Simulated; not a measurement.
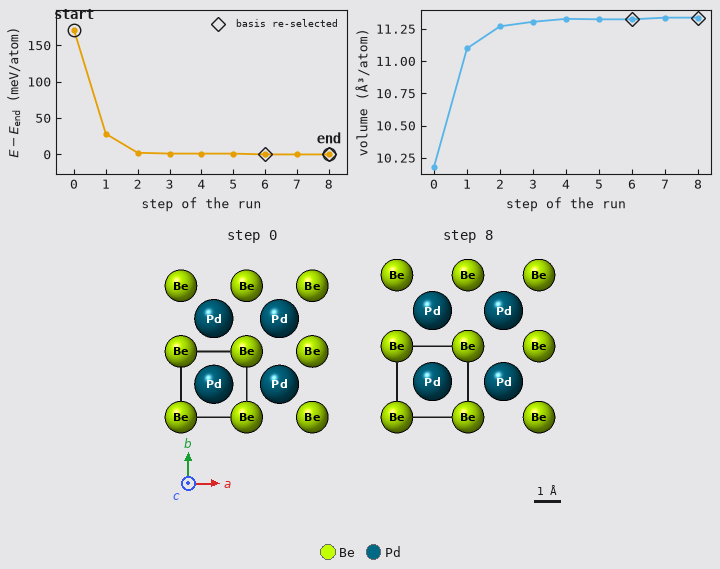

First and last geometry of a relaxation of solid BePd (a generated structure, set up in P4/mmm), with the history of the run. Style: spheres-only. Shown: the cell of the calculation, repeated 2 × 2 × 1 with one cell outlined, along the c axis.

Method: DFT, PAW plane waves, PBE.

The input:
```yaml
crystal:
  lattice:
    - [2.570117, 0.0, 0.0]
    - [0.0, 2.570117, 0.0]
    - [0.0, 0.0, 3.082341]
  atoms:
    - { symbol: Be, position: [0.0, 0.0, 0.0] }
    - { symbol: Pd, position: [0.5, 0.5, 0.5] }
  symmetry: { tolerance: 0.0003 }
kpoints:
  mp_grid: { grid: [7, 7, 6], shift: [0, 0, 0] }
magnetization:
  spin_polarized: false
scf:
  occupations: { method: gaussian, width: 0.0138 }
hamiltonian:
  pseudopotentials: { kind: paw }
  xc: pbe
basis:
  ecutwfc: 420
output:
  forces: true
  stress: true
  eigenvalues: true
relax:
  max_steps: 40
  cell: {}
```

Launched with:
```bash
dft run input.yaml --threads 1 --pin off --max-ram 2560MiB --backend cpu --events-out ev --progress --plain --runs-dir out
```

Q: Read the history and describe the run.

A: It converged. The atoms keep their places relative to the cell (all moves are under 0.005 Å). Cell: a = b 2.570 → 2.780 Å (+8.2 %), c 3.082 → 2.934 Å (−4.8 %). Volume +11.4 %. Near-neighbour distances that change, for instance: Pd2–Pd2 2.570 → 2.780 Å, Be1–Pd2 2.383 → 2.453 Å. The space group stays P4/mmm (No. 123). The energy falls by 171 meV per atom in 6 accepted moves (8 points after the start). All forces vanish by symmetry, so only the cell relaxes. The pressure goes from 28.78 to 0.01 GPa. The SCF was repeated twice at an unchanged geometry on a basis and grid sized afresh for the cell, which shifted the energy by 1.1 meV per atom at most.

| step | E − E(0), meV/atom | pressure, GPa | volume, Å³/atom | note |
| --- | --- | --- | --- | --- |
| 0 | 0.00 | 28.78 | 10.180 |  |
| 1 | -142.74 | 5.36 | 11.099 |  |
| 2 | -168.82 | 1.06 | 11.270 |  |
| 3 | -169.86 | 0.26 | 11.305 |  |
| 4 | -169.93 | -0.06 | 11.328 |  |
| 5 | -169.93 | 0.00 | 11.324 |  |
| 6 | -171.04 | 0.22 | 11.324 | same geometry, new basis |
| 7 | -171.05 | 0.01 | 11.337 |  |
| 8 | -171.06 | 0.01 | 11.337 | same geometry, new basis |

The run behind this (2 atoms in its input) took 9.1 s of wall time on one thread of Arm Neoverse V1. The host was shared, so the time is rough. The program was a development build.
